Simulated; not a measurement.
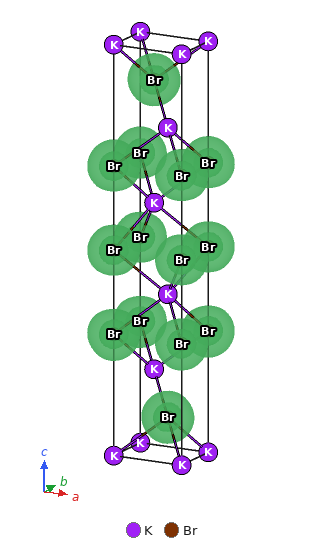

*KBr. Isosurface of the electron localisation function at 0.8 (green), seen slightly off an axis. Core shells and regions of very low density are left out. Sticks mark near contacts.*

Space group P-3m1; a generated structure, not necessarily the stable one.

Level of theory: DFT PBEsol, scalar-relativistic, plane waves, PAW.

In a PAW calculation such maps are meaningful between the atoms, not at the nuclei.

**Describe the localisation domains.**

At this value the surface marks out five regions wrapped around Br (the valence shell of each), counted in one cell of 10 atoms. Regions shared between cells count once. Profiles from the grid: K–Br (3.26 Å): the ELF is about 0.15 at the midpoint; a largely ionic contact. K–Br (3.30 Å): the ELF is about 0.15 at the midpoint; an ionic contact with no shared pair.

**Does the calculation make it a metal, or give it a gap?**

It is gapped, with a Kohn–Sham gap of 4.2 eV at the computed k-points (the band edges may lie off the mesh, which would make the gap smaller).

The PBEsol cell relaxation behind this (10 atoms in its input) took 97 s on one thread of Arm Neoverse V2, with a peak memory of 0.59 GiB. Launch command: `dft run input.yaml --threads 1 --pin off --max-ram 2560MiB --backend cpu --events-out ev --progress --plain --runs-dir out`. The host was shared, so the time is rough. The program was a development build.
